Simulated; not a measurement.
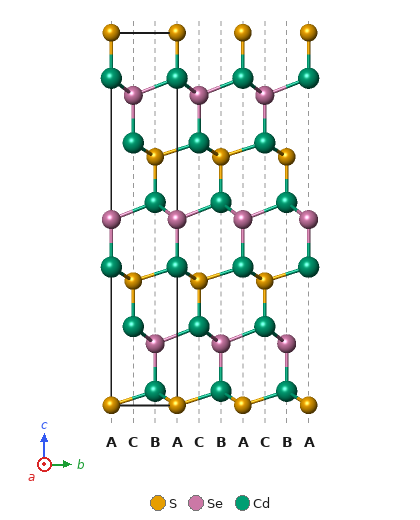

Projection along an edge of the hexagonal mesh, stacking direction c upwards. The dashed lines mark the three columns A (0, 0), B (1/3, 2/3) and C (2/3, 1/3). The sequence starts with the first layer at or above the cell's origin.

System Cd₂SeS (space group R3m, No. 160); source of the atomic positions: the input geometry of an electronic-structure calculation (not necessarily at equilibrium); the starting structure was generated, so it need not be a known form of this composition.

List the layers of one repeat.

Answer. S(A) – Cd(B) – Se(B) – Cd(C) – S(C) – Cd(A) – Se(A) – Cd(B) – S(B) – Cd(C) – Se(C) – Cd(A) (twelve layers in 20.83 Å).

How are the S and Se layers alone stacked?

Answer. S and Se layers alone: ABCABC, the cubic close-packed type.

Which positions between or in the S and Se layers do the other atoms fill?

Answer. Cd: six tetrahedral sites, counted in one hexagonal cell.

Heights of the layers:

```json
{"layer": "1", "atoms (column)": "S(A)", "height (Å)": "0.01", "to next (Å)": "0.78"}
{"layer": "2", "atoms (column)": "Cd(B)", "height (Å)": "0.80", "to next (Å)": "2.66"}
{"layer": "3", "atoms (column)": "Se(B)", "height (Å)": "3.45", "to next (Å)": "0.96"}
{"layer": "4", "atoms (column)": "Cd(C)", "height (Å)": "4.41", "to next (Å)": "2.54"}
{"layer": "5", "atoms (column)": "S(C)", "height (Å)": "6.96", "to next (Å)": "0.78"}
{"layer": "6", "atoms (column)": "Cd(A)", "height (Å)": "7.74", "to next (Å)": "2.66"}
{"layer": "7", "atoms (column)": "Se(A)", "height (Å)": "10.40", "to next (Å)": "0.96"}
{"layer": "8", "atoms (column)": "Cd(B)", "height (Å)": "11.36", "to next (Å)": "2.54"}
{"layer": "9", "atoms (column)": "S(B)", "height (Å)": "13.90", "to next (Å)": "0.78"}
{"layer": "10", "atoms (column)": "Cd(C)", "height (Å)": "14.68", "to next (Å)": "2.66"}
{"layer": "11", "atoms (column)": "Se(C)", "height (Å)": "17.34", "to next (Å)": "0.96"}
{"layer": "12", "atoms (column)": "Cd(A)", "height (Å)": "18.30", "to next (Å)": "2.54"}
```

Timing: the r2SCAN dynamics run behind this (4 atoms in its input) took 2.1 min of wall time on 4 threads (processor not recorded). Launch command: `dft run input.yaml --threads 4 --pin off --max-ram 3686MiB --backend cpu --events-out ev --progress --plain --runs-dir out`. The program was a development build.
